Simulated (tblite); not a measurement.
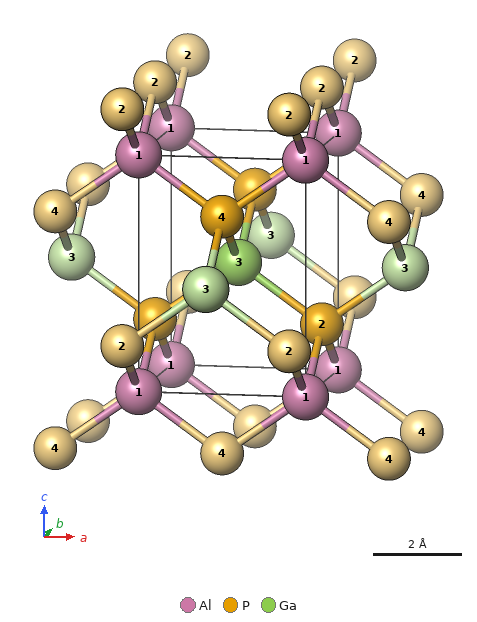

Fig. 1: The structure as given in the input (ball-and-stick view of the cell of the calculation, seen slightly off an axis; neighbours outside the cell are drawn fainter; atoms are numbered from 1 in the order of the input). Near neighbours in the crystal (not all of them lie inside the picture): Al has 4 P at 2.37 Å; P has 2 Al at 2.37 Å and 2 Ga at 2.37 Å; Ga has 4 P at 2.37 Å.

## Single-point calculation of AlGaP2

- system: AlGaP2 (4 atoms in the cell)
- method: with the settings of its input (tblite 0.8.0)

The structure was built on a prototype by a generator; it need not be a known phase. The run did not end well. The geometry comes from this level: r2SCAN.

### The input
```python
import json
from ase import Atoms
from ase.build import make_supercell
from ase.units import Bohr, GPa, Hartree
from tblite.interface import Calculator

atoms = Atoms(['Al', 'P', 'Ga', 'P'],
              cell=[[3.86789189, 0.0, 0.0], [0.0, 3.86789189, 0.0], [0.0, 0.0, 5.45868127]],
              scaled_positions=[[0.0, 0.0, 0.0], [0.0, 0.5, 0.249813806], [0.5, 0.5, 0.5], [0.5, 0.0, 0.750186194]],
              pbc=True)
cluster = make_supercell(atoms, [[3, 0, 0], [0, 3, 0], [0, 0, 2]])
calc = Calculator('GFN2-xTB', cluster.numbers, cluster.positions / Bohr, lattice=cluster.cell[:] / Bohr, periodic=cluster.pbc)
calc.set('temperature', 0.02 / Hartree)
calc.set('max-iter', 2)
res = calc.singlepoint()
levels = res.get('orbital-energies') * Hartree
nv = round(res.get('orbital-occupations').sum() / 2)
cells = len(cluster) // len(atoms)
out = {'energy_per_cell': res.get('energy') * Hartree / cells, 'homo': levels[nv - 1], 'lumo': levels[nv],
       'stress': (-res.get('virial') * Hartree / cluster.get_volume() / GPa).tolist(), 'charges': res.get('charges')[:len(atoms)].tolist(), 'electrons': 2 * nv / cells}
json.dump(out, open('results.json', 'w'))
for key, value in out.items():
    print(key, value)
```

Run as:
```bash
python run.py
```

### Log
```
------------------------------------------------------------
  cycle        total energy    energy error   density error
------------------------------------------------------------
      1     -129.3913500149  -1.3021226E+02   3.4162362E-01
      2     -132.3724629761  -2.9811130E+00   2.3502334E-01
------------------------------------------------------------

 total:                                   5.361 sec
tblite.exceptions.TBLiteRuntimeError: SCF not converged in 2 cycles
```

### What the run reported

| quantity | value |
| --- | --- |
| outcome | not converged |
| space group (tolerance 0.01 Å) | P-4m2 (115) |
| hardware | 1 thread of Arm Neoverse V1, 24 GiB of memory available, shared host |
| wall time | 6.1 s |
| peak memory | 0.15 GiB |

Some settings of this run were drawn to be unusual or wrong. The run did not converge. Its last values aren't those of a finished run.
